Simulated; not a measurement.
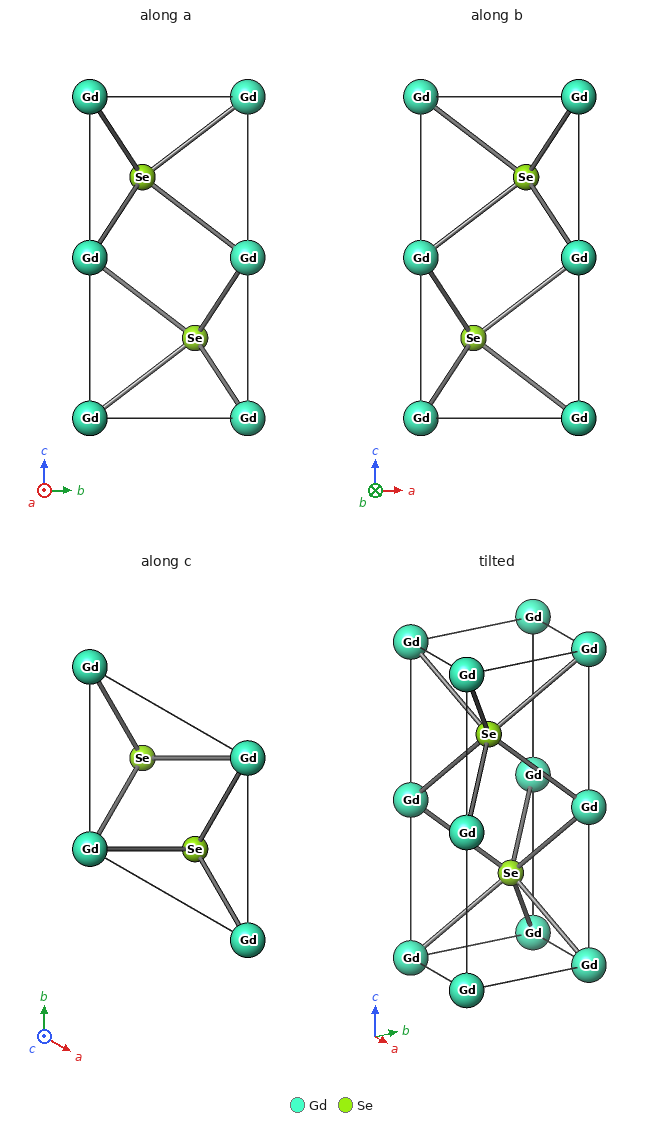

Ball-and-stick drawing of the structure, looking along the a axis, along the b axis, along the c axis and slightly off an axis. The wireframe shows the conventional unit cell.

Lattice parameters: a = 4.123 Å, b = 4.123 Å, c = 7.278 Å, α = 90.00°, β = 90.00°, γ = 120.00°.

Question: Express the structure as a table of Wyckoff sites.

Answer: Space group P6_3/mmc (No. 194).
| atom | site | x | y | z |
| --- | --- | --- | --- | --- |
| Gd | 2a | 0.0000 | 0.0000 | 0.0000 |
| Se | 2c | 0.3333 | 0.6667 | 0.2500 |

The initial geometry was a structure type filled with these elements by a generator (whether the compound takes this form wasn't checked). It was relaxed at fixed volume with DFT PBE, scalar-relativistic, plane waves, PAW.

Timing: the PBE fixed-volume relaxation behind this (4 atoms in its input) needed 98 s on 2 threads of Arm Neoverse V2, with a peak memory of 0.84 GiB. The host was shared with other jobs. The program was a development build.
